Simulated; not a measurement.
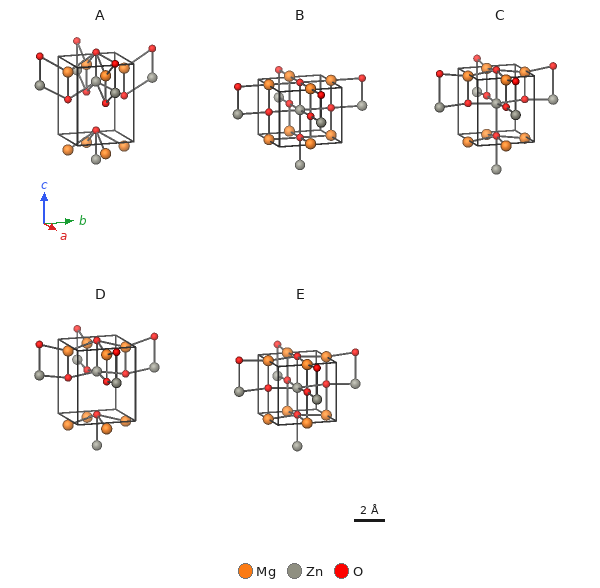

5 geometries from one relaxation of crystalline Mg$_{2}$ZnO$_{3}$ (a generated structure, set up in P4mm) (coarse preliminary run), in shuffled order. A ball-and-stick model of the cell of the calculation, seen slightly off an axis.

Theory: DFT PBE, scalar-relativistic, plane waves, PAW. Set-up: plane-wave cutoff 420 eV; k-point mesh 4 × 4 × 4; occupations gaussian; smearing width 0.1 eV; collinear spin; cell and atoms relaxed; force threshold 0.04 eV/Å; at most 70 steps.

Question: Put them in the order of the run, from the start to the converged end.

Answer: A, D, C, E, B. They are steps 0, 3, 6, 8, 14, at +1736 meV per atom, +617 meV per atom, +293 meV per atom, +108 meV per atom relative to the last. The Zn atom moves most relative to the cell: 0.80 Å along −c. Largest moves by element: Zn 0.80 Å, Mg 0.56 Å, O 0.31 Å. Cell: a = b 4.096 → 4.524 Å (+10.4 %), c 5.483 → 3.870 Å (−29.4 %). Volume −13.9 %. Some distances before and after: Mg–O 3.548 → 1.935 Å, O–Zn 3.433 → 1.935 Å, Mg–Zn 2.200 → 2.977 Å, Mg–O 2.397 → 2.262 Å. New near contacts form: Mg–O (3.55 → 1.94 Å), O–Zn (3.43 → 1.94 Å). Bond angles that change, for instance: O–Mg–O 117.4° → 180.0°, Mg–O–Mg 117.4° → 180.0°, O–Zn–O 122.2° → 180.0°. The space group (tolerance 0.01 Å) goes from P4mm (No. 99) to P4/mmm (No. 123). The energy falls by 1736 meV per atom in 12 accepted moves (14 points after the start). Largest force component: 8.1 eV/Å at the start, 0.0026 eV/Å at the end. The pressure goes from 6.96 to 0.18 GPa. The SCF was repeated twice at an unchanged geometry on a basis and grid sized afresh for the cell, which shifted the energy by 9.9 meV per atom at most. The program noted that the starting moments weren't kept. The run may lie on a higher electronic state than the lowest, so the end point isn't shown to be the ground-state structure.

Limits of the set-up: the k-point mesh may be coarse for a cell with partly filled bands.

Timing: the PBE cell relaxation behind this (6 atoms in its input) took 6.3 min (wall time) on one thread of Intel Xeon at 2.7 GHz, with a peak memory of 0.41 GiB. The command was `dft run input.yaml --threads 1 --pin off --max-ram 2560MiB --backend cpu --events-out ev --progress --plain --runs-dir out`. The host was shared with other jobs. The program was a development build.
